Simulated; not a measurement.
## Electronic structure of Si21H (cell with a defect) in real space

Si21H (cell with a defect), 66 atoms, a = 10.86 Å, b = 10.86 Å, c = 10.86 Å, α = 90.00°, β = 90.00°, γ = 90.00°.

Spin-polarised.

Method: DFT PBE, scalar-relativistic, plane waves, PAW.

In a PAW calculation such maps are meaningful between the atoms, not at the nuclei.

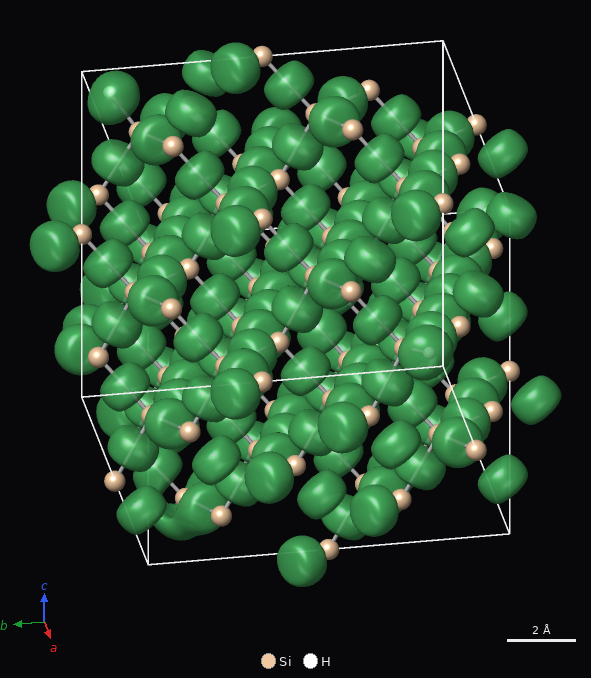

Figure 1. Isosurface of the electron localisation function at 0.75 (green), seen at an oblique angle. Only the valence region is drawn (cores and ρ < 0.01 e/Å³ removed). Sticks mark near contacts.

**Describe the localisation domains.**

The surface consists of 121 regions between bonded Si–Si atoms (shared pairs), three regions around hydrogen nuclei and one region on Si in which the atom's valence shell and bonds are merged, counted in one cell of 66 atoms. Any copies at cell faces, edges or corners count once. Profiles from the grid: Si–H (1.49 Å): the ELF climbs to about 1 towards the hydrogen, as it does in any bond to H: a covalent bond by its length. Si–Si (2.33 Å): the ELF peaks at about 0.95 between the atoms (a covalent bond).

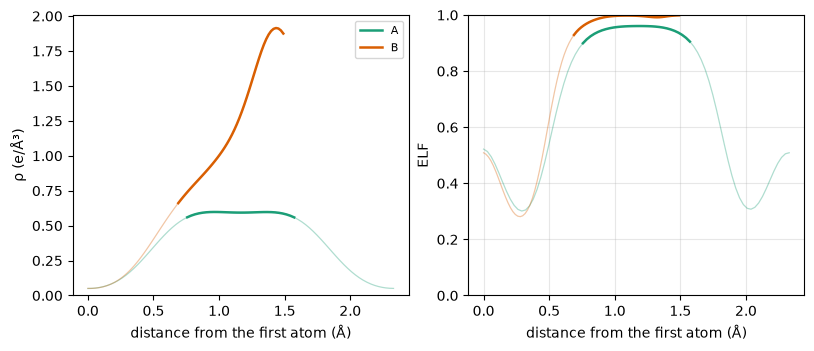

Figure 2. Valence pseudo-density and electron localisation function along straight lines between neighbouring atoms. Thin, pale parts lie inside the atomic spheres.

**Which curve belongs to which contact (Si–H and Si–Si)? The first atom named is at distance zero.**

Curve A: Si–Si (2.33 Å): the density is about 0.59 e/Å³ at the midpoint; the ELF peaks at about 0.95 between the atoms, as expected for localised, covalent bonding. Curve B: Si–H (1.49 Å): ρ at the midpoint is about 0.73 e/Å³; the ELF climbs to about 1 towards the hydrogen (an ordinary covalent bond to hydrogen).

Cost: the PBE relaxation behind this (66 atoms in its input) needed 2.5 min on 8 threads of AMD EPYC 9R45 (Zen 5), with a peak memory of 11 GiB. Command: `dft run input.yaml --threads 8 --pin off --max-ram 32768MiB --backend cpu --events-out ev --progress --plain --runs-dir out`. The host was shared, so the time is rough. The program was a development build.
